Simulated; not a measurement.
Input file:

```
crystal:
  lattice:
    - [3.4070758723, 0.0, 0.0]
    - [-1.7035379362, 2.950614258, 0.0]
    - [0.0, 0.0, 24.7365303025]
  atoms:
    - { symbol: Yb, position: [0.3333333333, 0.6666666667, 0.3023470002] }
    - { symbol: O, position: [0.6666666667, 0.3333333333, 0.3621257051] }
    - { symbol: Yb, position: [0.0, 0.0, 0.417365042] }
    - { symbol: O, position: [0.3333333333, 0.6666666667, 0.4713345745] }
    - { symbol: Yb, position: [0.6666666667, 0.3333333333, 0.5330695663] }
    - { symbol: O, position: [0.0, 0.0, 0.5787741797] }
    - { symbol: Yb, position: [0.3333333333, 0.6666666667, 0.652906351] }
    - { symbol: O, position: [0.6666666667, 0.3333333333, 0.6820775813] }
basis:
  ecutwfc: 420
kpoints:
  mp_grid: { grid: [12, 12, 1] }
  band_path:
    path:
      - [0.5, 0, 0]
      - [0, 0, 0]
      - [0.3333333333333, 0.3333333333333, 0]
      - [0.5, 0, 0]
    npoints: 12
hamiltonian:
  xc: pbe
scf:
  occupations: { method: gaussian, width: 0.1 }
  n_extra_bands: 42
output:
  forces: true
  eigenvalues: true
  hubbard: { sites: [{ species: Yb, l: f }] }
  populations: true
  fatbands: true
  write_density: true
  write_potential: true
  elf: true
  volumetric_format: npy
efield:
  axis: 3
  dipole_correction: true
  ramp_width: 0.04
```

Run with:

```sh
dft run input.yaml --threads 2 --pin off --max-ram 5632MiB --backend cpu --events-out ev --progress --plain --runs-dir out
```

Built by placing these elements on a known structure type; computed without spin polarisation; no Hubbard U on the f states and no spin–orbit coupling.

Level of theory: DFT PBE, scalar-relativistic, plane waves, PAW.

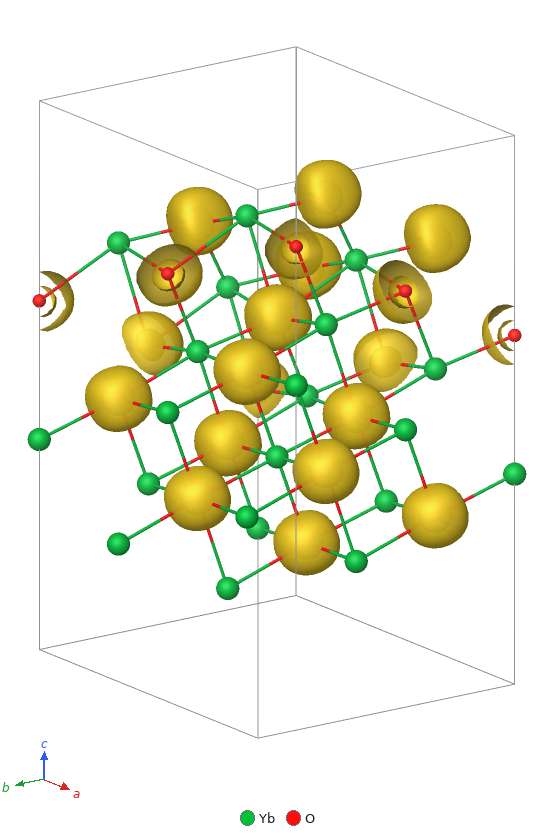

YbO (slab). Isosurface of the ELF at 0.75 (yellow), seen at an oblique angle. Only the valence region is drawn (cores and ρ < 0.01 e/Å³ removed). Sticks mark near contacts.

In a PAW calculation such maps are meaningful between the atoms, not at the nuclei.

Q: Describe the localisation domains.

A: At this value the surface marks out four regions wrapped around O (the valence shell of each), counted in one cell of 8 atoms. Counts are for one cell; the picture repeats the cell along the surface. Profiles from the grid: Yb–O (2.10 Å): the ELF peaks at about 0.80 in the valence shell of O, 0.6 Å from its nucleus, and drops to about 0.15 between the two atoms: no localised pair shows between them. Yb–O (2.27 Å): the ELF peaks at about 0.80 in the valence shell of O, 0.6 Å from its nucleus, and drops to about 0.10 between the two atoms (no localised pair shows between them).

The PBE single point behind this (8 atoms in its input) needed 69 s on 2 threads of Intel Xeon Platinum 8488C (Sapphire Rapids), with a peak memory of 1.1 GiB. The host was shared, and the program was a development build.
